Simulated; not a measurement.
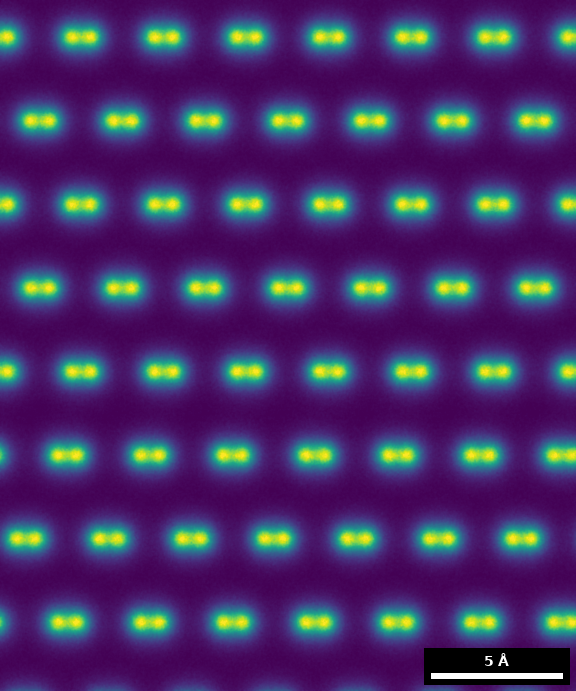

iDPC-like image of Te (I4_1/amd, No. 141) along [100]. Simulated as the projected potential of neutral atoms (B = 0.5 Å²) blurred by a 0.50 Å probe, the thin-sample limit of integrated differential phase contrast. Shot noise was added.

One planar defect was built into the perfect crystal by geometry alone, without relaxation. Host structure: the end point of a relaxation with the program, DFT PBE, scalar-relativistic, plane waves, PAW; the starting structure was generated, so it need not be a known form of this composition.

> Find the planar defect and say what kind it is.

A planar fault (a stacking fault) runs horizontally about 16 Å below the top edge. The part above it is shifted along the boundary by 2/3 of the 3.16 Å repeat of the rows (2.1 Å to the right, the same as 1.1 Å to the left); both parts keep the same orientation.

Run time: the PBE cell relaxation behind this (2 atoms in its input) took 2.6 min of wall time on one thread (processor not recorded). The program was a development build.
